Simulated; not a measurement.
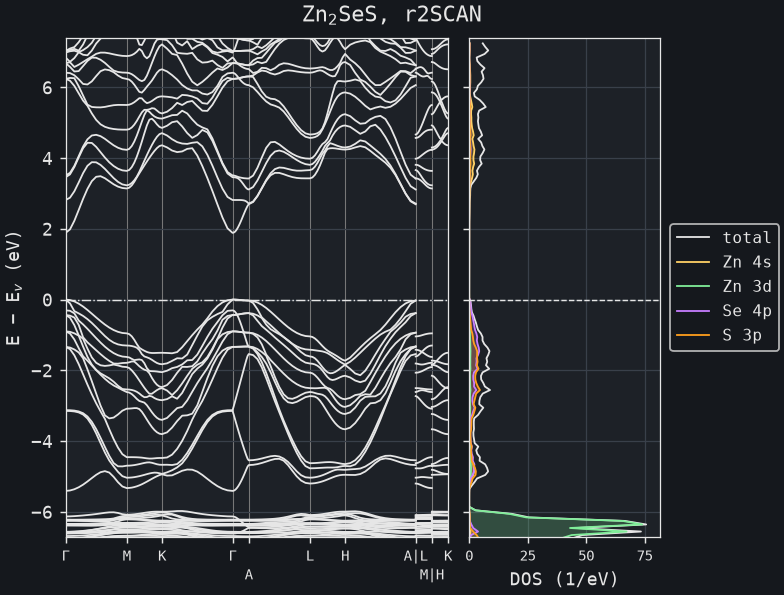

Band structure and density of states. Energies are counted from the top of the valence band. The partial curves are projected on Löwdin-orthogonalised atomic shells; they sum to less than the total at higher energies, where shells without a projector contribute.

The material is Zn2SeS, space group P3m1, 8 atoms in the cell.

Level of theory: DFT r2SCAN, scalar-relativistic, plane waves, PAW, no spin polarisation, 12×12×2 k mesh, 500 eV cutoff.

> Metal, semiconductor or insulator, and what is the gap?

The bands leave a gap. The gap along this path is 1.89 eV and direct: both edges lie at Γ.

> Which states form the top of the valence band?

By projected weight, the top eV of the valence band is Se 4p (70 %) and S 3p (20 %).

> What are the direct gaps at M, H and L?

The direct gaps are 4.10 eV at M, 5.97 eV at H and 4.47 eV at L.

> Where is the tallest peak in the window, and which states make it?

The tallest peak in the window is at −6.4 eV; by projected weight it is Zn 3d almost alone.

> How much do the top valence band and the lowest conduction band disperse along the path?

The top valence band spans 1.7 eV and the lowest conduction band 2.6 eV.

The structure is an invented one, so it need not be a known or stable phase.

The r2SCAN single point behind this (8 atoms in its input) took 1.8 min of wall time on 4 threads of AMD EPYC 7R43 (Zen 3), with a peak memory of 1.7 GiB. Launch command: `dft run input.yaml --threads 4 --pin off --max-ram 8192MiB --backend cpu --events-out ev --progress --plain --runs-dir out`. The host was shared, so the time is rough. The program was a development build.
